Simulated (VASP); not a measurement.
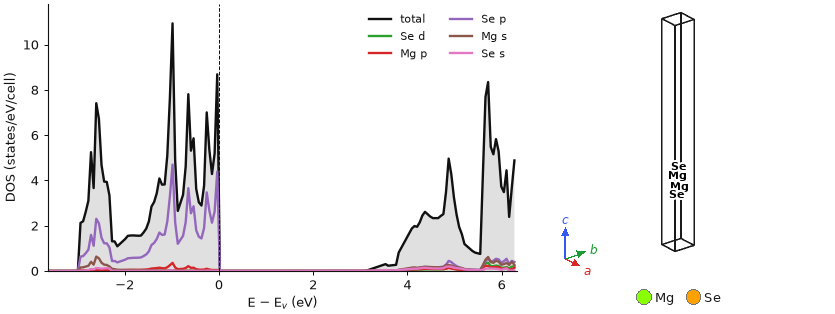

What does this figure show?

Density of states of MgSe (sheet), 4 atoms in the cell, beside the structure. VASP; PBE, VASP PAW PBE potentials, release 64 (Mg, Se), no spin polarisation, no spin-orbit coupling, 6×6×1 k mesh in the self-consistent step, 520 eV cutoff. Energies are counted from the top of the valence band. The partial curves are projected inside the PAW spheres; the rest of the total lies in parts that aren't drawn and between the spheres.

There is a gap; over the k points computed it is 3.11 eV. By projected weight, the top eV of the valence band is Se p almost alone (inside the spheres). The tallest peak in the window is at −1.0 eV; by projected weight it is Se p almost alone (inside the spheres).

The density of states was taken on a 9×9×1 mesh with the tetrahedron method. Spin-orbit coupling is left out, which matters for Se. LDA, GGA and most meta-GGA functionals understate gaps. The cell was built by a generator and needn't be a form met in nature.

Timing: the VASP run behind this (4 atoms in its input) took 2 min of wall time on one MPI rank of Intel Xeon 6975P-C (Granite Rapids). Launch command: `mpirun -np 1 vasp_std > vasp.out`. The host was shared, so the time is rough.
